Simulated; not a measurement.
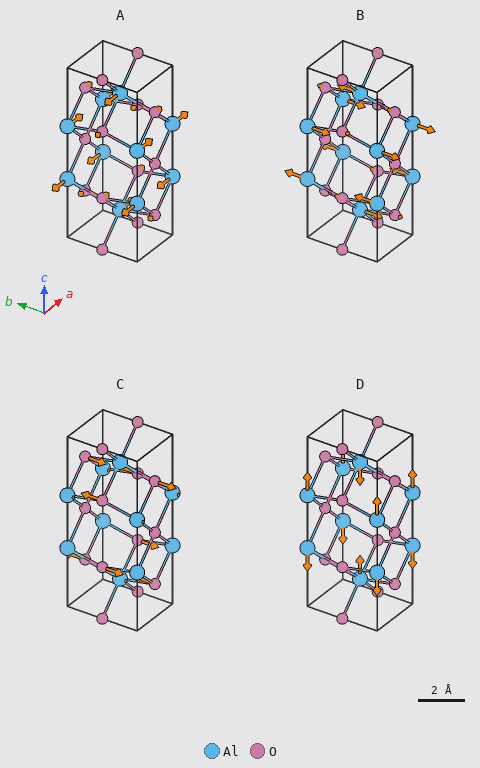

Four optical modes of a crystal of Al₂O₃ (a generated structure) at the zone centre, in no order. The orange arrows are the displacements of the atoms (eigenvector over the root of the mass), of arbitrary overall length and sign. Style: ball-and-stick. Shown: the conventional cell (2 times the calculation's cell), from a free direction. Lengths and directions refer to the drawn axes.

Computed with an electronic-structure code, DFT PBE, scalar-relativistic, plane waves, PAW. Settings: plane-wave cutoff 420 eV; k-point mesh 10 × 10 × 10; occupations fixed; no spin polarisation.

Frequencies are those without the non-analytic (LO–TO) term.

> Order them from the lowest to the highest frequency (imaginary ones first).

A (302 cm⁻¹), B (386 cm⁻¹), D (587 cm⁻¹), C (775 cm⁻¹). A, B₂g: The O (2d) atoms stay at rest; all motion is along a; atoms of one kind move against one another, with no net shift of any sublattice; the kinetic energy is shared as Al 93 %, O 7 %. B, B₃g: The O (2d) atoms stay at rest; all motion is along b; atoms of one kind move against one another, with no net shift of any sublattice; the kinetic energy is shared as Al 97 %, O 3 %. D, A_g: The O (2d) atoms stay at rest; the O (4j) atoms hardly move; all motion is along c; atoms of one kind move against one another, with no net shift of their sublattice. C, B₃g: The O (2d) atoms stay at rest; all motion is along b; atoms of one kind move against one another, with no net shift of any sublattice; of the bonds it mainly stretches Al–O, some lengthening while others shorten; the kinetic energy is shared as O 97 %, Al 3 %.

The PBE phonon run behind this took 9.4 min (wall time) on one thread of Arm Neoverse V2, with a peak memory of 1.6 GiB. The command was `dft run input.yaml --threads 1 --pin off --max-ram 3072MiB --backend cpu --events-out ev --progress --plain --runs-dir out`. The host was shared, so the time is rough. The program was a development build.
